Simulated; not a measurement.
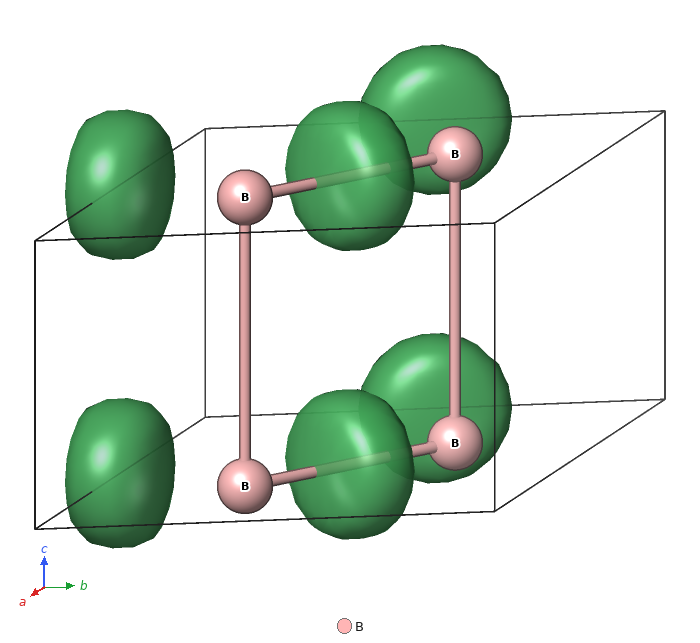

The picture shows: B. Isosurface of the electron localisation function at 0.8 (green), seen slightly off an axis. Core shells and regions of very low density are left out. Sticks mark near contacts.

Space group P6/mmm; a structure generated by program, which may or may not match a known phase.

Computed with DFT PBE, scalar-relativistic, plane waves, PAW.

In a PAW calculation such maps are meaningful between the atoms, not at the nuclei.

Input file:

```
crystal:
  lattice:
    - [3.0105512922, 0.0, 0.0]
    - [-1.5052756461, 2.6072138984, 0.0]
    - [0.0, 0.0, 1.9335788252]
  atoms:
    - { symbol: B, position: [0.6666666667, 0.3333333333, 0.0] }
    - { symbol: B, position: [0.3333333333, 0.6666666667, 0.0] }
basis:
  ecutwfc: 420
kpoints:
  mp_grid: { grid: [24, 24, 28] }
hamiltonian:
  xc: pbe
scf:
  occupations: { method: gaussian, width: 0.1 }
output:
  forces: true
  stress: true
  eigenvalues: true
  write_density: true
  write_potential: true
  elf: true
  volumetric_format: npy
relax:
  adjacent_minimum: "off"
  f_tol: 0.01
  max_steps: 80
  cell: { stress_tol: 0.05 }
```

Command:

```sh
dft run input.yaml --threads 1 --pin off --max-ram 2560MiB --backend cpu --events-out ev --progress --plain --runs-dir out
```

Below, planes, directions and counts refer to the conventional cell (a = 3.01 Å, b = 3.01 Å, c = 1.94 Å, α = 90.00°, β = 90.00°, γ = 120.00°).

The fields are those of the relaxed geometry.

Where are the electrons localised?

Answer. The surface consists of three regions between bonded B–B atoms, counted in one cell of 2 atoms. Regions shared between cells count once.

Values along some short contacts:
B–B (1.74 Å): the ELF peaks at about 0.95 between the atoms. B–B (1.94 Å): the ELF reaches about 0.60 near the midpoint.

Time and hardware: the PBE cell relaxation behind this (2 atoms in its input) took 37 s of wall time on one thread of Arm Neoverse V1, with a peak memory of 0.42 GiB. The host was shared, so the time is rough. The program was a development build.
